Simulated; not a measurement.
# ZrSe2: single-point calculation

ZrSe2 (6 atoms in the cell), computed with DFT, PBE, dispersion d3bj, plane waves, PAW.

The structure was made by a generator, so it may or may not be a known phase. The run did not end well. Figures and captions count atoms from 1; the log counts them from 0 in places.

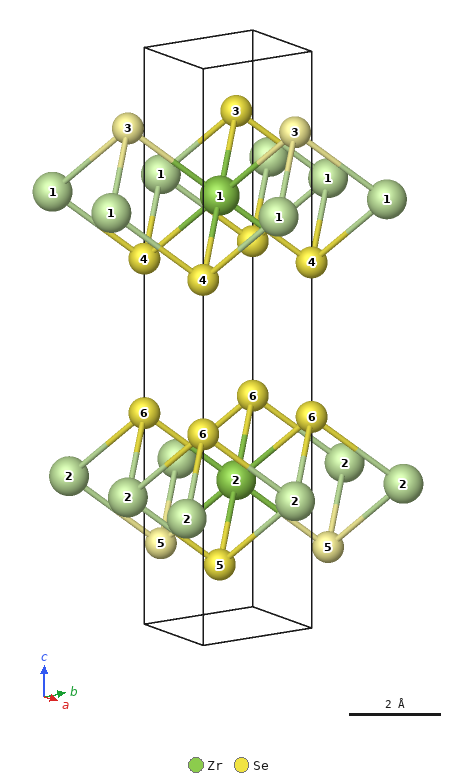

**Figure 1.** The input geometry (ball-and-stick view of the cell of the calculation, seen slightly off an axis; neighbours outside the cell are drawn fainter; atoms are numbered from 1 in the order of the input). An atom can appear more than once, as a periodic image. Near neighbours in the periodic cell (some may lie outside the picture): Zr has 6 Se at 2.68 to 2.69 Å; Se has 3 Zr at 2.68 to 2.69 Å.

### Input file
```yaml
crystal:
  lattice:
    - [3.7440859871, 2.7e-09, 0.0]
    - [-1.8720429959, 3.2424735775, 0.0]
    - [0.0, 0.0, 12.8442386222]
  atoms:
    - { symbol: Zr, position: [0.6666666667, 0.3333333333, 0.7578237142], spin: 3.0 }
    - { symbol: Zr, position: [0.3333333333, 0.6666666667, 0.2421762858], spin: 2.0 }
    - { symbol: Se, position: [0.3333333333, 0.6666666667, 0.8820475255], spin: 2.0 }
    - { symbol: Se, position: [0.0, 0.0, 0.6339346748], spin: 1.0 }
    - { symbol: Se, position: [0.6666666667, 0.3333333333, 0.1179524745], spin: 2.0 }
    - { symbol: Se, position: [0.0, 0.0, 0.3660653252], spin: 2.0 }
basis:
  ecutwfc: 420
kpoints:
  mp_grid: { grid: [12, 12, 4] }
hamiltonian:
  xc: pbe
  dispersion: d3bj
scf:
  occupations: { method: gaussian, width: 0.01 }
output:
  forces: true
  eigenvalues: true
  stress: true
magnetization:
  spin_polarized: true
```

Run on 1 thread of Intel Xeon @ 2.50GHz (Skylake/Cascade Lake), 189 GiB of memory available, shared host.

Launch command:
```bash
dft run input.yaml --threads 1 --pin off --max-ram 2560MiB --backend cpu --events-out ev --progress --plain --runs-dir out
```

### What the program printed
```
Warning: where an SCF of this run starts from atoms to list the orders of its open shells, Zr (site 0, from 0) starts with 2.00 μB on its 4d shell, in the place of the 3.00 μB that the deck gives it: its open shells can hold no more by Hund's first rule. To start from spheres of the given moment, type scf.initial_density.shell_occupations: []
Engine: dft, x86_64-unknown-linux-gnu
Pseudopotentials: kind: paw
Pseudopotential: Zr, paw, valence charge 12, recommended cutoff 420 eV (normal), Zr.paw
Pseudopotential: Se, paw, valence charge 16, recommended cutoff 420 eV (normal), Se.paw
Functional definition: PBE
  parameter kappa = 0.804
  parameter beta = 0.06672455060314922
  exchange = pbe_x(kappa = kappa, mu = beta*pi^2/3)
  correlation = pbe_c(beta = beta)
Crystal: 6 atoms, lattice volume = 155.930 Å³
Basis set: ecut = 420 eV, 3067 PW (Γ), exchange–correlation on 54×54×180 points (8 copies of the dense FFT grid, shifted against one another)
Bands: 60, of which v1, the nominal top of the filled ones, is band 44 counted from 1 (43 counted from 0)
Symmetry: 6 space group operations
Space group: P3m1 (ITA 156), of the structure as read, at distance tolerance 5.4e-5 Å
Magnetic group: BNS 156.49 (UNI 1279), of the structure as read, at distance tolerance 5.4e-5 Å
k-points: 69 of 576 (time reversal used)
Non-local potential: Zr, projectors of the file, l = 0: 3, l = 1: 2, l = 2: 2, l = 3: 2
Non-local potential: Se, projectors of the file, l = 0: 2, l = 1: 2, l = 2: 3, l = 3: 1
PAW form: soft (Blöchl's): semilocal exchange-correlation on the pseudo side does not see the compensation charge
PAW one-centre angular grid: Zr, 590 points (default); XC on 64 Gauss nodes
PAW one-centre angular grid: Se, 590 points (default); XC on 64 Gauss nodes
Initial density: superposition of atomic densities (chi_scale 0.1, normalization cell, long waves kept (reshape's long-wave potential 0.11 eV rms))
Starting moments: Σ|m| = 12 μB on 6 of 6 sites
Initial wavefunctions: pseudopotential atomic-orbital guess
Functional: x = pbe(κ = 0.804, μ = 0.2195149727645171), c = pbe(β = 0.06672455060314922)
SCF iter   1: F=—  HF=-30258.669238 eV  |F-HF|=—  |Δ(HF+E_count)|=         —  Δρ=5.86e-2 (↑5.27e-2 ↓5.86e-2)  dr2=2.78e1  dr2_m=2.92e0  M=0.763 μB ∫|m|=0.860 μB  β_m=0.30  ethr=3.10e-3  ⟨swp⟩=6.6  Hψ=31917  notcnv=0  defer=4
Mixer restart at iter 1: flushing history
preconditioner: auto → Resta (q_TF=auto, 2.480 Å⁻¹)  ε∞=4.3  [insulator: Δε(μ)=0.013 eV  Ē_g=9.311 eV  σ=0.010 eV  W_gap=0.64  n_scr=52 (ndim 8)  ℏωp=16.8 eV  f_vac=0.065  D(μ)=3.82/eV (n_scr^D=26)  ε∞_Penn≈4.3]
spin=Collinear: Resta preconditioning applied to the charge; magnetization (m = ρ↑ − ρ↓) channel mixes plain (no charge-response kernel on spin).
SCF iter   2: F=—  HF=-30254.911569 eV  |F-HF|=—  |Δ(HF+E_count)|=    3.76e0  Δρ=4.07e-2 (↑3.53e-2 ↓4.07e-2)  dr2=9.33e0  dr2_m=1.58e0  M=0.411 μB ∫|m|=0.529 μB  β_m=0.53  ethr=3.10e-3  ⟨swp⟩=2.7  Hψ=12363  notcnv=0  defer=1052
preconditioner: auto → Kerker (q_TF=auto, 2.480 Å⁻¹)  [metal: Δε(μ)=0.010 eV  Ē_g=9.422 eV  σ=0.010 eV  W_gap=0.44  n_scr=52 (ndim 8)  ℏωp=16.8 eV  f_vac=0.062  D(μ)=1.66/eV (n_scr^D=4)]
spin=Collinear: Kerker preconditioning applied to the charge; magnetization (m = ρ↑ − ρ↓) channel mixes plain (no charge-response kernel on spin).
SCF iter   3: F=—  HF=-30253.267779 eV  |F-HF|=—  |Δ(HF+E_count)|=    1.64e0  Δρ=1.11e-2 (↑9.36e-3 ↓1.11e-2)  dr2=4.70e-1  dr2_m=7.06e-2  M=0.051 μB ∫|m|=0.159 μB  β_m=0.76  ethr=3.10e-3  ⟨swp⟩=3.0  Hψ=12970  notcnv=0  defer=1052
SCF iter   4: F=—  HF=-30254.256751 eV  |F-HF|=—  |Δ(HF+E_count)|=   9.89e-1  Δρ=4.66e-3 (↑4.51e-3 ↓4.66e-3)  dr2=2.07e-1  dr2_m=5.87e-3  M=0.000 μB ∫|m|=0.048 μB  β_m=0.86  ethr=5.34e-4  ⟨swp⟩=2.8  Hψ=12927  notcnv=0  defer=1056
SCF iter   5: F=—  HF=-30254.249642 eV  |F-HF|=—  |Δ(HF+E_count)|=   7.11e-3  Δρ=1.74e-3 (↑1.74e-3 ↓1.67e-3)  dr2=5.55e-2  dr2_m=1.17e-4  M=0.000 μB ∫|m|=0.009 μB  β_m=0.87  ethr=2.35e-4  ⟨swp⟩=3.4  Hψ=14816  notcnv=0  defer=1056
SCF iter   6: F=—  HF=-30254.267946 eV  |F-HF|=—  |Δ(HF+E_count)|=   1.83e-2  Δρ=9.17e-4 (↑9.17e-4 ↓8.91e-4)  dr2=2.22e-2  dr2_m=1.07e-5  M=-0.000 μB ∫|m|=0.004 μB  β_m=0.94  ethr=6.31e-5  ⟨swp⟩=2.5  Hψ=12685  notcnv=0  defer=1056
SCF iter   7: F=—  HF=-30254.272106 eV  |F-HF|=—  |Δ(HF+E_count)|=   4.16e-3  Δρ=2.43e-4 (↑2.26e-4 ↓2.43e-4)  dr2=2.05e-3  dr2_m=2.28e-6  M=0.000 μB ∫|m|=0.001 μB  β_m=0.97  ethr=2.52e-5  ⟨swp⟩=2.6  Hψ=11368  notcnv=0  defer=1056
SCF iter   8: F=—  HF=-30254.273062 eV  |F-HF|=—  |Δ(HF+E_count)|=   9.55e-4  Δρ=1.08e-4 (↑1.04e-4 ↓1.08e-4)  dr2=5.10e-4  dr2_m=2.01e-7  M=-0.000 μB ∫|m|=0.001 μB  β_m=0.98  ethr=2.33e-6  ⟨swp⟩=2.0  Hψ=15306  notcnv=0  defer=1056
SCF iter   9: F=—  HF=-30254.273233 eV  |F-HF|=—  |Δ(HF+E_count)|=   1.71e-4  Δρ=5.53e-5 (↑5.53e-5 ↓5.51e-5)  dr2=2.01e-4  dr2_m=6.29e-8  M=0.000 μB ∫|m|=0.000 μB  β_m=0.83  ethr=5.79e-7  ⟨swp⟩=2.0  Hψ=14820  notcnv=0  defer=1056
SCF iter  10: F=—  HF=-30254.273204 eV  |F-HF|=—  |Δ(HF+E_count)|=   2.88e-5  Δρ=3.69e-5 (↑3.69e-5 ↓3.58e-5)  dr2=8.61e-5  dr2_m=3.98e-8  M=0.000 μB ∫|m|=0.000 μB  β_m=0.91  ethr=2.29e-7  ⟨swp⟩=2.0  Hψ=13982  notcnv=0  defer=1056
SCF iter  11: F=—  HF=-30254.273212 eV  |F-HF|=—  |Δ(HF+E_count)|=   7.86e-6  Δρ=2.17e-5 (↑2.06e-5 ↓2.17e-5)  dr2=2.11e-5  dr2_m=2.77e-8  M=-0.000 μB ∫|m|=0.000 μB  β_m=0.96  ethr=9.79e-8  ⟨swp⟩=2.0  Hψ=9525  notcnv=0  defer=1056
SCF iter  12: F=—  HF=-30254.273214 eV  |F-HF|=—  |Δ(HF+E_count)|=   1.47e-6  Δρ=1.02e-5 (↑1.02e-5 ↓9.98e-6)  dr2=4.34e-6  dr2_m=1.02e-9  M=0.000 μB ∫|m|=0.000 μB  β_m=0.98  ethr=2.40e-8  ⟨swp⟩=2.0  Hψ=9752  notcnv=0  defer=1056
SCF iter  13: F=—  HF=-30254.273214 eV  |F-HF|=—  |Δ(HF+E_count)|=   4.98e-7  Δρ=5.06e-6 (↑4.97e-6 ↓5.06e-6)  dr2=1.98e-6  dr2_m=9.13e-11  M=-0.000 μB ∫|m|=0.000 μB  β_m=0.99  ethr=4.93e-9  ⟨swp⟩=2.0  Hψ=9864  notcnv=0  defer=1056
SCF iter  14: F=—  HF=-30254.273214 eV  |F-HF|=—  |Δ(HF+E_count)|=   3.51e-8  Δρ=2.96e-6 (↑2.96e-6 ↓2.95e-6)  dr2=1.34e-6  dr2_m=7.69e-12  M=-0.000 μB ∫|m|=0.000 μB  β_m=0.99  ethr=2.25e-9  ⟨swp⟩=1.3  Hψ=8415  notcnv=0  defer=1056
SCF iter  15: F=—  HF=-30254.273214 eV  |F-HF|=—  |Δ(HF+E_count)|=   1.61e-7  Δρ=2.30e-6 (↑2.30e-6 ↓2.25e-6)  dr2=6.08e-7  dr2_m=1.44e-11  M=-0.000 μB ∫|m|=0.000 μB  β_m=0.95  ethr=1.52e-9  ⟨swp⟩=2.0  Hψ=9462  notcnv=0  defer=1056
SCF iter  16: F=—  HF=-30254.273214 eV  |F-HF|=—  |Δ(HF+E_count)|=   8.03e-8  Δρ=2.29e-6 (↑2.29e-6 ↓2.29e-6)  dr2=2.49e-7  dr2_m=7.94e-12  M=0.000 μB ∫|m|=0.000 μB  β_m=0.84  ethr=6.91e-10  ⟨swp⟩=2.0  Hψ=13997  notcnv=0  defer=1056
```

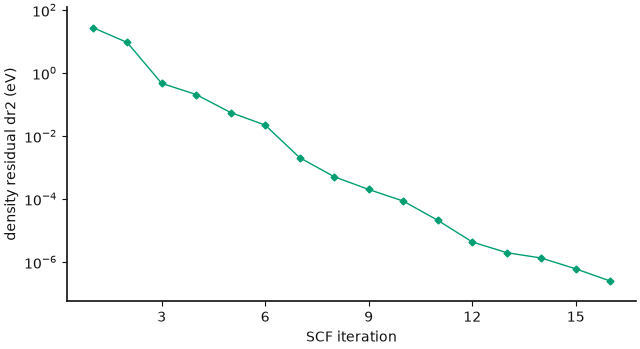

**Figure 2.** Convergence of the self-consistent field: density residual dr2 against the SCF iteration. The run ended after 16 iterations.

### Outcome

| quantity | value |
| --- | --- |
| outcome | stopped at the time limit |
| space group (tolerance 0.01 Å) | P-3m1 (164) |
| wall time | 5.6 min |
| peak memory | 1 GiB |

### Diagnosis

Settings chosen away from the usual ones: magnetization set to {"spin_polarized": true}. The run was cut off by its time limit, so the output is incomplete.
